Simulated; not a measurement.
A series of calculations on CaSi2

**1. Relaxation**

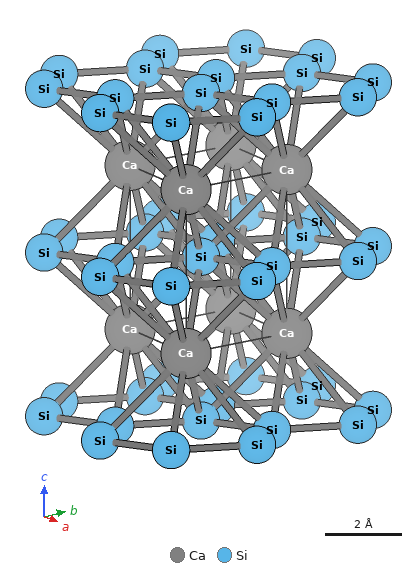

Starting structure of a crystal of CaSi2 (built on the AlB2 type). Style: ball-and-stick. Shown: the cell of the calculation, slightly off an axis.

Case: volume × 1.100.

Theory: DFT PBE, scalar-relativistic, plane waves, PAW.

Input
```yaml
crystal:
  lattice:
    - [4.214762773, 0.0, 0.0]
    - [-2.1073813865, 3.6500916323, 0.0]
    - [0.0, 0.0, 4.4006339046]
  atoms:
    - { symbol: Ca, position: [0.0, 0.0, 0.0] }
    - { symbol: Si, position: [0.3333333333, 0.6666666667, 0.5] }
    - { symbol: Si, position: [0.6666666667, 0.3333333333, 0.5] }
basis:
  ecutwfc: 420
  ecutrho_ratio: 4
kpoints:
  mp_grid: { grid: [10, 10, 8] }
hamiltonian:
  xc: pbe
scf:
  occupations: { method: gaussian, width: 0.05 }
output:
  forces: true
  stress: true
  eigenvalues: true
relax:
  f_tol: 0.01
  max_steps: 40
  cell: { stress_tol: 0.1, fix: [volume] }
```

Run as
```bash
dft run input.yaml --threads 2 --pin off --max-ram 2662MiB --backend cpu --events-out ev --progress --plain --runs-dir out
```

Where does the relaxation end?

The atoms keep their places relative to the cell (all moves are under 0.005 Å). The drawn cell changes at constant volume: a = b 4.215 → 4.203 Å (−0.3 %), c 4.401 → 4.426 Å (+0.6 %). Some distances before and after: Si2–Si3 2.433 → 2.426 Å. The space group stays P6/mmm (No. 191). The energy falls by 0.3 meV per atom in 2 accepted moves (3 points after the start). All forces vanish by symmetry, so only the cell relaxes. Pressure: −4.29 GPa at the start and −4.18 GPa at the end. The SCF was repeated once at an unchanged geometry on a basis and grid sized afresh for the cell, which shifted the energy by less than 0.05 meV per atom at most.

Step by step:

```
step  E − E(0), meV/atom  pressure, GPa                      note
   0                0.00          -4.29                          
   1               -0.23          -4.22                          
   2               -0.26          -4.18                          
   3               -0.26          -4.18  same geometry, new basis
```

The structure at the end:

```
Ca Si
1.0
     4.20253    0.00000    0.00000
    -2.10126    3.63950    0.00000
     0.00000    0.00000    4.42629
Ca Si
1 2
Cartesian
  2.1013 3.6395 0.0000
  0.0000 2.4263 2.2131
  2.1013 1.2132 2.2131
```

**2. Relaxation**

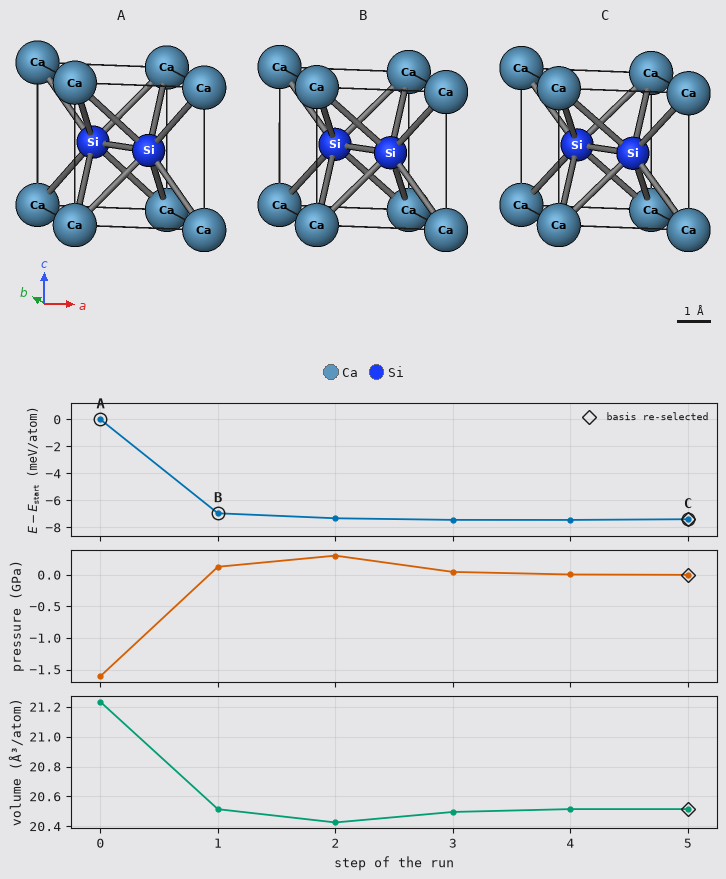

Frames of a relaxation of crystalline CaSi2 (built on the AlB2 type), marked on the history of the run. A ball-and-stick model of the cell of the calculation, seen slightly off an axis.

Computed with DFT PBE, scalar-relativistic, plane waves, PAW.

Input file:
```yaml
crystal:
  lattice:
    - [4.080298383, 0.0, 0.0]
    - [-2.0401491915, 3.5336420547, 0.0]
    - [0.0, 0.0, 4.4179922957]
  atoms:
    - { symbol: Ca, position: [0.0, 0.0, 0.0] }
    - { symbol: Si, position: [0.3333333333, 0.6666666667, 0.5] }
    - { symbol: Si, position: [0.6666666667, 0.3333333333, 0.5] }
basis:
  ecutwfc: 420
  ecutrho_ratio: 4
kpoints:
  mp_grid: { grid: [10, 10, 8] }
hamiltonian:
  xc: pbe
scf:
  occupations: { method: gaussian, width: 0.05 }
output:
  forces: true
  stress: true
  eigenvalues: true
relax:
  f_tol: 0.01
  max_steps: 60
  cell: { stress_tol: 0.04 }
```

Run as
```bash
dft run input.yaml --threads 2 --pin off --max-ram 2662MiB --backend cpu --events-out ev --progress --plain --runs-dir out
```

What happens along the run?

The atoms keep their places relative to the cell (all moves are under 0.005 Å). Cell: a = b 4.080 → 4.092 Å (+0.3 %), c 4.418 → 4.245 Å (−3.9 %). Volume −3.4 %. Near-neighbour distances that change, for instance: Ca1–Si2 3.229 → 3.176 Å, Si2–Si3 2.356 → 2.362 Å. The space group stays P6/mmm (No. 191). After 4 accepted moves (5 points after the start) the energy has fallen by 7.4 meV per atom. All forces vanish by symmetry, so only the cell relaxes. Pressure: −1.61 GPa at the start and 0.00 GPa at the end. The SCF was repeated once at an unchanged geometry on a basis and grid sized afresh for the cell, which shifted the energy by 0.1 meV per atom at most. The run took 9.5 s on 2 threads of Arm Neoverse V2, on a shared host, peak memory 0.36 GiB. From step 0 to 1: volume −3.4 %, energy −6.9 meV per atom. From step 1 to 5: energy −0.4 meV per atom.

**3. A change**

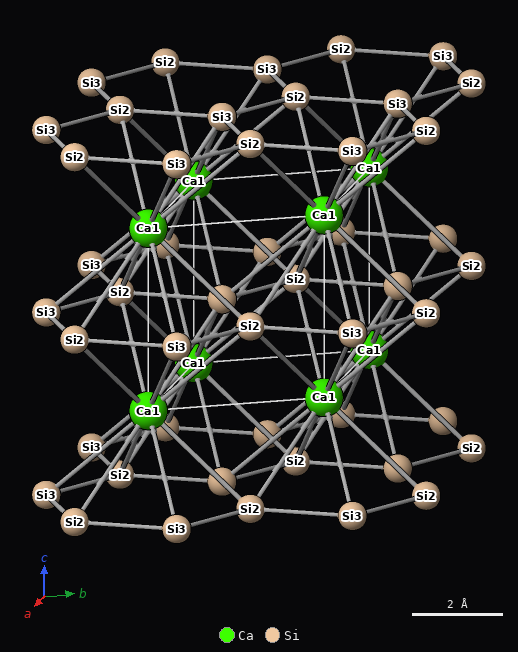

This is a crystal of CaSi2 (built on the AlB2 type). Style: ball-and-stick. Shown: the cell of the calculation, slightly off an axis.

Computed with DFT PBE, scalar-relativistic, plane waves, PAW. Settings: plane-wave cutoff 420 eV; k-point mesh 10 × 10 × 8; occupations gaussian; smearing width 0.05 eV; no spin polarisation.

Now this is done to it. The cell is strained by +0.5 % along [1 0 −1], −0.5 % along [1 0 1], none along the third axis (volume 0.0 %), the atoms keeping their fractional coordinates. No relaxation follows.

Input
```yaml
crystal:
  lattice:
    - [4.0916458743, 0.0, -0.0204582294]
    - [-2.0458229372, 3.5434692704, 0.0102291147]
    - [-0.0212247582, 0.0, 4.2449516498]
  atoms:
    - { symbol: Ca, position: [0.0, 0.0, 0.0] }
    - { symbol: Si, position: [0.3333333333, 0.6666666667, 0.5] }
    - { symbol: Si, position: [0.6666666667, 0.3333333333, 0.5] }
basis:
  ecutwfc: 420
  ecutrho_ratio: 4
kpoints:
  mp_grid: { grid: [10, 10, 8] }
hamiltonian:
  xc: pbe
scf:
  occupations: { method: gaussian, width: 0.05 }
output:
  forces: true
  stress: true
  eigenvalues: true
```

Command:
```bash
dft run input.yaml --threads 2 --pin off --max-ram 2662MiB --backend cpu --events-out ev --progress --plain --runs-dir out
```

What is the effect?

Answer. The energy changes by less than 1 meV per atom. Pressure: 0.0 GPa before, 0.0 GPa after. The principal stresses (compression positive) are 0.4 GPa along [1 0 1], −0.4 GPa along [1 0 −1], none along the third axis. The forces stay under 0.01 eV/Å. Near-neighbour distances before and after: Ca–Si 3.176 → 3.162 to 3.189 Å. The space group (tolerance 0.01 Å) goes from P6/mmm (No. 191) to C2/m (No. 12).
